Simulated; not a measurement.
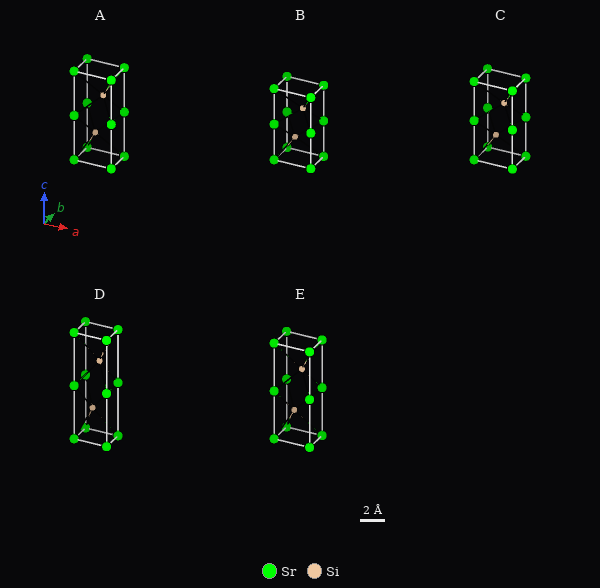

5 geometries from one relaxation of a crystal of SrSi (built on the nickel arsenide_194 type) (coarse preliminary run), in shuffled order. Style: ball-and-stick. Shown: the cell of the calculation, slightly off an axis.

Case: nickel arsenide type (P6_3/mmc, No. 194).

All numbers below come from DFT PBE, scalar-relativistic, plane waves, PAW. Settings: plane-wave cutoff 420 eV; k-point mesh 6 × 6 × 4; occupations gaussian; smearing width 0.1 eV; no spin polarisation; cell and atoms relaxed; force threshold 0.04 eV/Å; at most 70 steps.

**Put them in the order of the run, from the start to the converged end.**

B, C, A, E, D. They are steps 0, 2, 5, 7, 16, at +476 meV per atom, +286 meV per atom, +204 meV per atom, +109 meV per atom relative to the last. No atom moves by more than 0.005 Å relative to the cell. Cell: a = b 4.410 → 3.903 Å (−11.5 %), c 6.300 → 9.408 Å (+49.3 %). Volume +16.9 %. Some distances before and after: Sr–Sr 3.150 → 4.704 Å, Si–Sr 2.994 → 3.257 Å. Near contacts open: Sr–Sr (3.15 → 4.70 Å). Among the angles between lasting bonds that change: Sr–Si–Sr 63.5° → 92.5°, Si–Sr–Si 94.9° → 73.6°, Sr–Si–Sr 94.9° → 73.6°. The space group stays P6_3/mmc (No. 194). Over 13 accepted moves (16 points after the start) the energy falls by 476 meV per atom. All forces vanish by symmetry, so only the cell relaxes. Pressure: 9.50 GPa at the start and 0.00 GPa at the end. At 3 points the geometry stayed and the basis and grid were re-selected for the new cell (energy shift of 30.5 meV per atom at most each time).

The PBE cell relaxation behind this (4 atoms in its input) took 45 s of wall time on one thread of Arm Neoverse V2, with a peak memory of 0.36 GiB. Command: `dft run input.yaml --threads 1 --pin off --max-ram 2560MiB --backend cpu --events-out ev --progress --plain --runs-dir out`. The host was shared, so the time is rough. The program was a development build.
